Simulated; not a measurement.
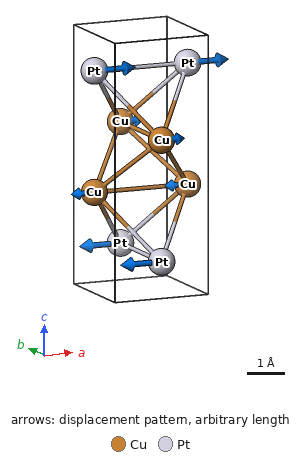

The lowest optical mode of solid CuPt (a generated structure), space group P4/nmm (No. 129), at the zone centre. The blue arrows give the relative displacements of the atoms. The picture is a ball-and-stick view of the cell of the calculation, seen slightly off an axis.

These are results of DFT PBE, scalar-relativistic, plane waves, PAW, not measurements.

Input file:
```yaml
crystal:
  lattice:
    - [2.7729356877, 0.0, 0.0]
    - [0.0, 2.7729356877, 0.0]
    - [0.0, 0.0, 7.2073291748]
  atoms:
    - { symbol: Cu, position: [0.0, 0.5, 0.3893820507] }
    - { symbol: Cu, position: [0.5, 0.0, 0.6106179493] }
    - { symbol: Pt, position: [0.0, 0.5, 0.8580682557] }
    - { symbol: Pt, position: [0.5, 0.0, 0.1419317443] }
basis:
  ecutwfc: 420
kpoints:
  mp_grid: { grid: [16, 16, 8] }
hamiltonian:
  xc: pbe
scf:
  occupations: { method: fermi_dirac, width: 0.15 }
output:
  eigenvalues: true
phonons:
  method: dfpt
  eigenvectors: true
```

Command:
```bash
dft run input.yaml --threads 1 --pin off --max-ram 3072MiB --backend cpu --events-out ev --progress --plain --runs-dir out
```

The frequencies depend somewhat on the k-mesh and the smearing.

**Is the structure stable against all modes at this point?**

Yes: this softest mode has a real frequency, and so have all others here. That speaks for this wave vector alone: the rest of the zone isn't judged here. This is the E_g mode (doubly degenerate; one member of the set is drawn) at 85 cm⁻¹, the lowest optical level, Raman-active by symmetry. All motion is along a; atoms of one kind move against one another, with no net shift of any sublattice; the kinetic energy is shared as Pt 94 %, Cu 6 %.

Run time: the PBE phonon run behind this took 21 min of wall time on one thread of Arm Neoverse V1, with a peak memory of 2.2 GiB. The host was shared, and the program was a development build.
